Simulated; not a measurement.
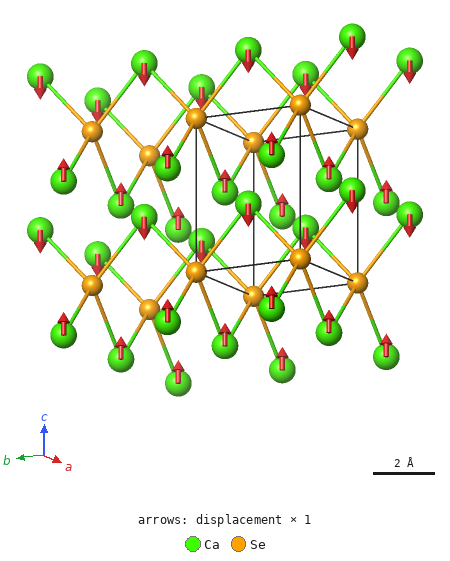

A relaxation of solid Ca2Se (a generated structure, set up in P-4m2) (coarse preliminary run). The starting structure is drawn; red arrows show the displacements (the part carried along by the change of the cell is left out), at their true length.

A ball-and-stick model of the cell of the calculation, repeated 1 × 2 × 1 with one cell outlined, seen from a free direction.

Level of theory: DFT PBE, scalar-relativistic, plane waves, PAW. (plane-wave cutoff 420 eV; k-point mesh 4 × 4 × 4; occupations gaussian; smearing width 0.1 eV; no spin polarisation; cell and atoms relaxed; force threshold 0.04 eV/Å; at most 70 steps)

**Atoms of which element are displaced furthest, and by how much?**

Calcium: up to 0.79 Å, against 0.00 Å for selenium.

**What happened in the run?**

After 12 accepted moves (14 points after the start) the energy has fallen by 727 meV per atom. The largest force component goes from 1.5 to 0.013 eV/Å. Pressure: 8.12 GPa at the start and 0.03 GPa at the end. At 2 points the geometry stayed and the basis and grid were re-selected for the new cell (energy shift of 8.6 meV per atom at most each time). The largest moves relative to the cell, 0.79 Å, are those of Ca atoms. Se stays in place. The volume changes by +46.7 %, with a = b 3.940 → 4.247 Å (+7.8 %), c 5.244 → 6.620 Å (+26.2 %). Among the contacts that change: Ca–Ca 2.973 → 4.171 Å, Ca–Se 2.882 → 2.825 Å. Bond angles that change, for instance: Se–Ca–Se 86.3° → 97.5°, Ca–Se–Ca 86.3° → 97.5°, Ca–Se–Ca 122.2° → 115.8°. The space group stays P-4m2 (No. 115). The run took 42 s on 1 thread of Intel(R) Xeon(R) Platinum 8488C (Sapphire Rapids), on a shared host, peak memory 0.42 GiB.

Limits of the set-up: the k-point mesh may be coarse for a cell with partly filled bands.
